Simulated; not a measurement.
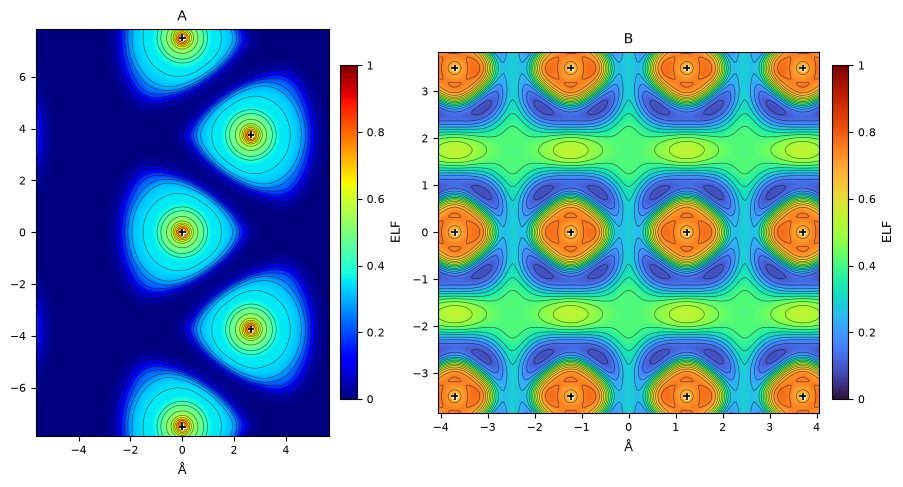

The electron localisation function of 2 systems, each on a plane through atoms (crosses mark nuclei in the plane).

All numbers below come from DFT, RPBE, plane waves (420 eV) with PAW, scalar-relativistic.

System 1: V, the (011) plane of the conventional cell. Space group Pm-3m; set up as V, simple cubic; a generated structure, not necessarily the stable one; a base cell at its own volume; computed without spin polarisation.

```yaml
crystal:
  lattice:
    - [2.47025, 0.00000, 0.00000]
    - [0.00000, 2.47025, 0.00000]
    - [0.00000, 0.00000, 2.47025]
  atoms:
    - { symbol: V, position: [0.00000, 0.00000, 0.00000] }
```

System 2: Hg, the (110) plane of the conventional cell. Space group Fd-3m; set up as Hg, diamond; a generated structure, not necessarily the stable one; changed on purpose from its base cell (volume × 1.12).

```cif
data_structure
_symmetry_space_group_name_H-M 'P 1'
_symmetry_Int_Tables_number 1
_cell_length_a 10.6129
_cell_length_b 10.6129
_cell_length_c 10.6129
_cell_angle_alpha 90.000
_cell_angle_beta 90.000
_cell_angle_gamma 90.000
_cell_volume 1195.38
loop_
_atom_site_label
_atom_site_type_symbol
_atom_site_fract_x
_atom_site_fract_y
_atom_site_fract_z
_atom_site_occupancy
Hg1 Hg 0.75000 0.25000 0.25000 1
Hg2 Hg 0.25000 0.75000 0.25000 1
Hg3 Hg 0.25000 0.25000 0.75000 1
Hg4 Hg 0.75000 0.75000 0.75000 1
Hg5 Hg 0.50000 0.00000 0.00000 1
Hg6 Hg 0.00000 0.50000 0.00000 1
Hg7 Hg 0.00000 0.00000 0.50000 1
Hg8 Hg 0.50000 0.50000 0.50000 1
```

> Which map belongs to which system?

Panel A is system 2, Hg: the plane holds Hg. Hg–Hg (4.60 Å): the ELF is about 0 at the midpoint; no shared electron pair shows on this line. Panel B is system 1, V: the plane holds V. V–V (2.47 Å): the ELF is about 0.30 at the midpoint (no shared electron pair shows on this line).

Timing: of two timed runs behind this (RPBE equation of state), the shorter needed 1.1 s of wall time and the longer 3.4 s, on 2 threads (processor not recorded). The program was a development build.
